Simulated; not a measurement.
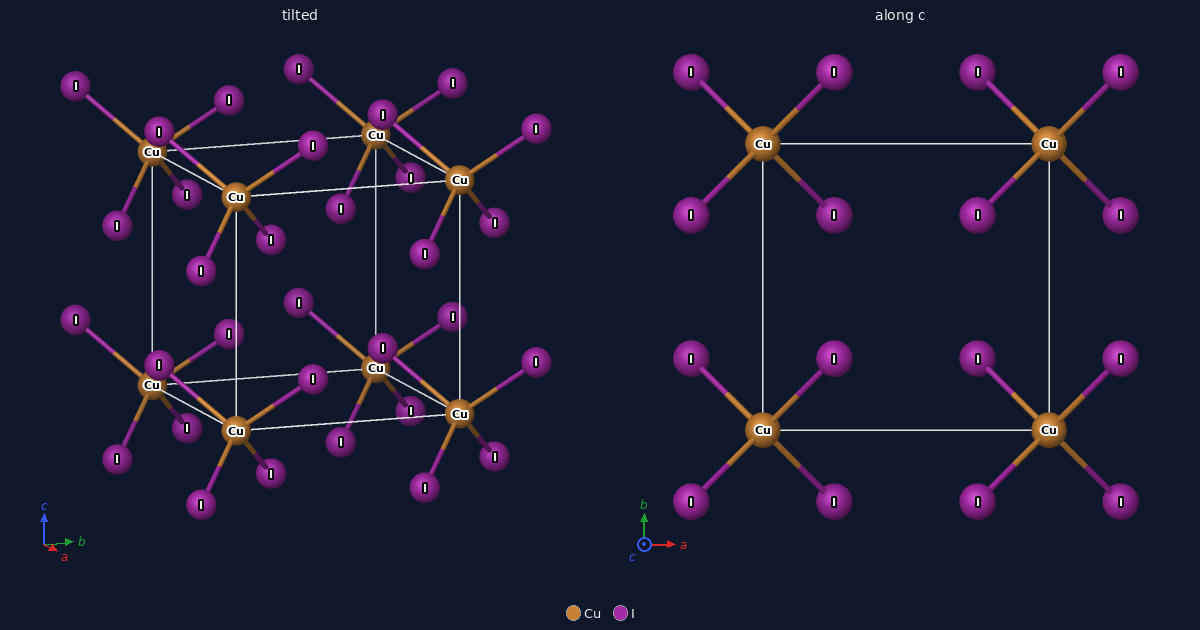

The figure gives a ball-and-stick picture of the atoms, viewed slightly off an axis and along the c axis. The frame is the conventional unit cell; atoms at its boundary are shown with their periodic copies. Some neighbours outside the box are added. Cell: a = 5.97 Å, b = 5.97 Å, c = 5.97 Å, α = 90.00°, β = 90.00°, γ = 90.00°.

The model is a generated cell, made by putting these elements into a known structure type (the compound may or may not exist in this form); its atoms and cell weren't optimised. It went into a calculation with the program.

Question: Characterise what is shown.

Answer: The material is CuI₄. The lattice is primitive cubic and the space group P-43m (No. 215). Cell content 1 Cu, 4 I; Z = 1. Cu is coordinated by four I in a tetrahedral arrangement at about 2.6 Å. Each I atom has one Cu at about 2.6 Å around it. The bonds build separate CuI4 groups.

Electronic-structure method: DFT, PAW plane waves, HSE06. Parameters: plane-wave cutoff 420 eV, a 2×2×2 grid in reciprocal space, Fermi-Dirac smearing of 0.1 eV, collinear spins.

Question: Which atoms carry magnetic moments in this run, and how do they order?

Answer: The state reached is ferromagnetic. Sizes: Cu 0.3 μB and I 0.4 μB; net moment 3.0 μB in the run's cell of 5 atoms.

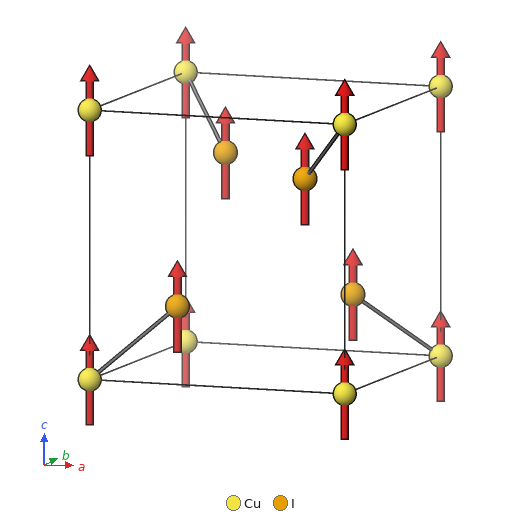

Site moments above 0.25 μB as arrows, small induced ones on non-metal atoms left out (red along the largest or up, blue against, purple across). The run's cell of 5 atoms is drawn.

Question: What is the band gap, if any?

Answer: No gap: in this calculation bands cross the Fermi level.

Question: What charge does Bader's analysis assign to each element?

Answer: Cu +0.49 e; I -0.12 e.

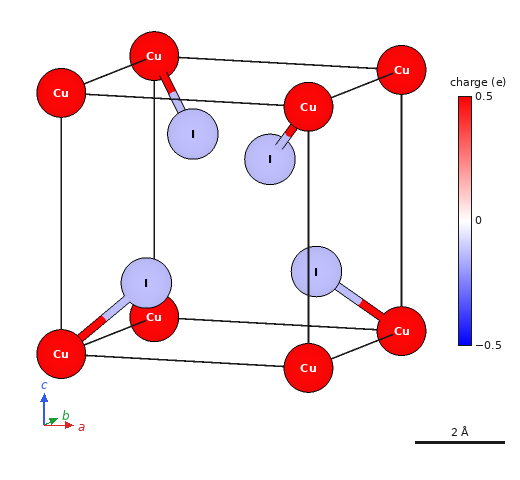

The atoms coloured by those charges. The run's cell of 5 atoms is drawn.

Question: Is the structure in equilibrium?

Answer: No. The largest force is 0.25 eV/Å, on I. The pressure is -1.9 GPa, so the cell would contract.

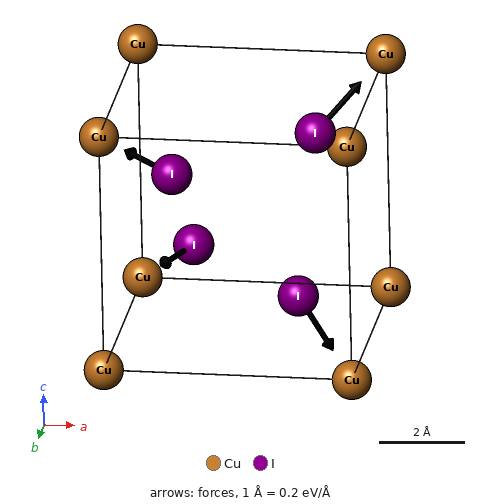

The forces as arrows. The run's cell of 5 atoms is drawn.

Run time: the run behind this (5 atoms in its input) took 2 min of wall time on 2 threads (processor not recorded). The program was a development build.
